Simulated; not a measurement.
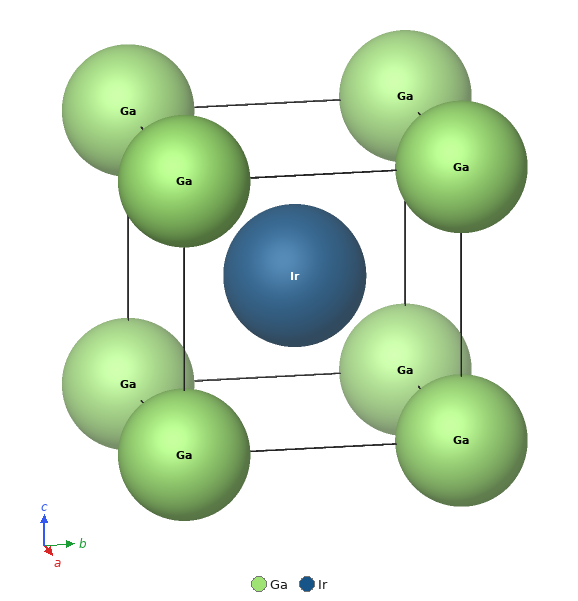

Drawn in the spheres-only manner and seen slightly off an axis. The edges of the conventional unit cell are marked.

GaIr, caesium chloride (CsCl, B2) type, space group Pm-3m (No. 221), a = 3.057 Å, b = 3.057 Å, c = 3.057 Å, α = 90.00°, β = 90.00°, γ = 90.00°. The structure comes from a structure as deposited in the Crystallography Open Database. Earlier steps of the study may have refined or changed the cell and positions. It was run through an electronic-structure code as a DFT input.

This one geometry was computed with an electronic-structure code (DFT, plane waves, PAW) at three levels of theory: PBE, r2SCAN and PBE with spin-orbit coupling.

**Which level gives the highest pressure at this volume, and what does that say about its equilibrium volume?**

Highest: PBE (0.0 GPa) and PBE with spin-orbit coupling (0.4 GPa), which points to the largest equilibrium volume. Lowest, with the smallest volume: r2SCAN (-6.8 GPa). Levels within 0.5 GPa of each other can't be told apart.

**How does the band gap change with the level of theory?**

All levels give a metal.

**Collect the results in a table.**

| level | cutoff (eV) | k-mesh of the run's cell | gap (eV) | pressure (GPa) |
| --- | --- | --- | --- | --- |
| PBE | 420 | 18×18×18 | metal | 0.0 |
| r2SCAN | 500 | 18×18×18 | metal | -6.8 |
| PBE with spin-orbit coupling | 420 | 18×18×18 | metal | 0.4 |

Gaps are taken on the k-mesh or band path of each run.

Wall-clock times with 2 atoms in the input: PBE single point, 23 s; r2SCAN single point, 39 s; PBE single point with spin-orbit coupling, 58 s. They ran on one thread of Arm Neoverse V2. Launch command: `dft run input.yaml --threads 1 --pin off --max-ram 2560MiB --backend cpu --events-out ev --progress --plain --runs-dir out`. The times give a sense of scale, and aren't a controlled comparison. The hosts were shared with other jobs. The program was a development build.
